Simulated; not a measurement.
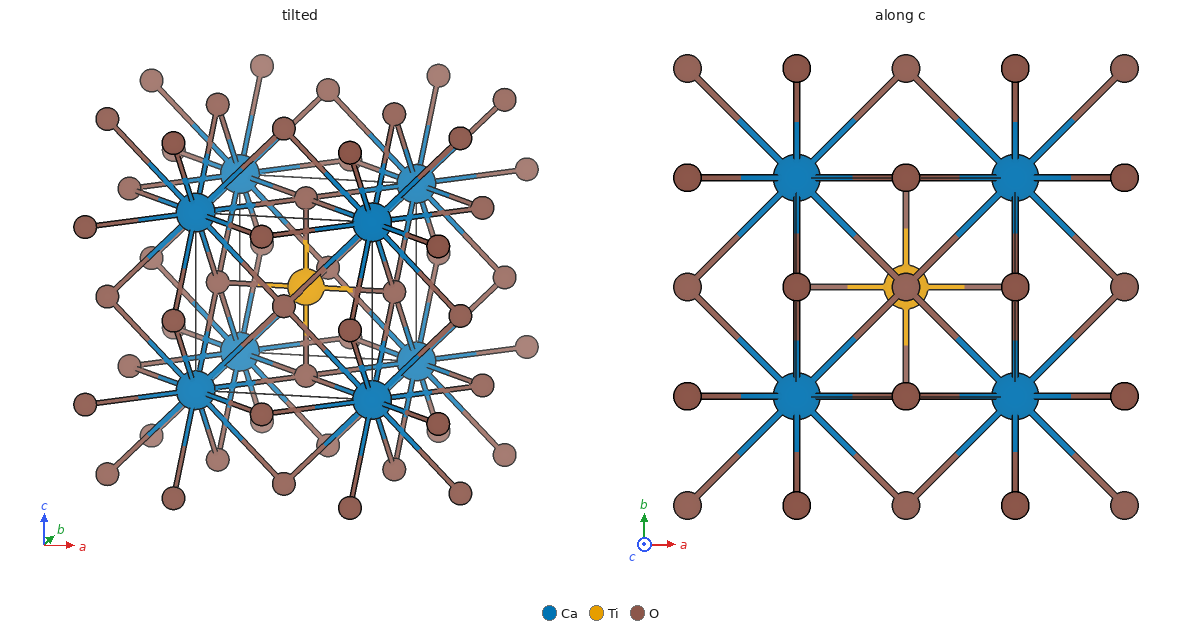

Shown here is a ball-and-stick view of the crystal, taken slightly off an axis and along the c axis. Atoms at the boundary of the simulation cell (the box) are drawn once for each face, edge or corner they touch. Some neighbours outside the box are added.

Input used:
```yaml
crystal:
  lattice:
    - [4.0073414454, 0.0, 0.0]
    - [0.0, 4.0073414454, 0.0]
    - [0.0, 0.0, 4.0073414454]
  atoms:
    - { symbol: Ca, position: [0.0, 0.0, 0.0] }
    - { symbol: Ti, position: [0.5, 0.5, 0.5] }
    - { symbol: O, position: [0.0, 0.5, 0.5] }
    - { symbol: O, position: [0.5, 0.5, 0.0] }
    - { symbol: O, position: [0.5, 0.0, 0.5] }
basis:
  ecutwfc: 420
  ecutrho_ratio: 4
kpoints:
  mp_grid: { grid: [8, 8, 8] }
hamiltonian:
  xc: pbe
scf:
  occupations: { method: gaussian, width: 0.05 }
output:
  forces: true
  stress: true
  eigenvalues: true
```
Run as:
```sh
dft run input.yaml --threads 4 --pin off --max-ram 7168MiB --backend cpu --events-out ev --progress --plain --runs-dir out
```

Results below were computed with an electronic-structure code, DFT PBE, scalar-relativistic, plane waves, PAW; the settings were plane-wave cutoff 420 eV, k-grid 8×8×8, Gaussian smearing of 0.05 eV, no spin polarisation.

Does it come out as a metal, or with a gap?

Answer. A semiconductor at this level, with a gap of 1.71 eV on the k-mesh (the true edges may lie between mesh points, so the gap can be somewhat smaller).

Give the pressure and its sign.

Answer. The computed pressure is -13.6 GPa (stretched: it would shrink).

Source of the structure: a structure type known for this compound. The cell was then strained or its atoms displaced on purpose. A calculation with the program used it as input.

At this level of theory the run's own cell isn't at rest (stretched, at -14 GPa), so its distances can differ from those at equilibrium, the more so the softer the solid.

Time and hardware: the PBE single point behind this (5 atoms in its input) took 0.57 s of wall time on 4 threads of Intel Xeon 6975P-C (Granite Rapids), with a peak memory of 0.42 GiB. The host was shared with other jobs. The program was a development build.
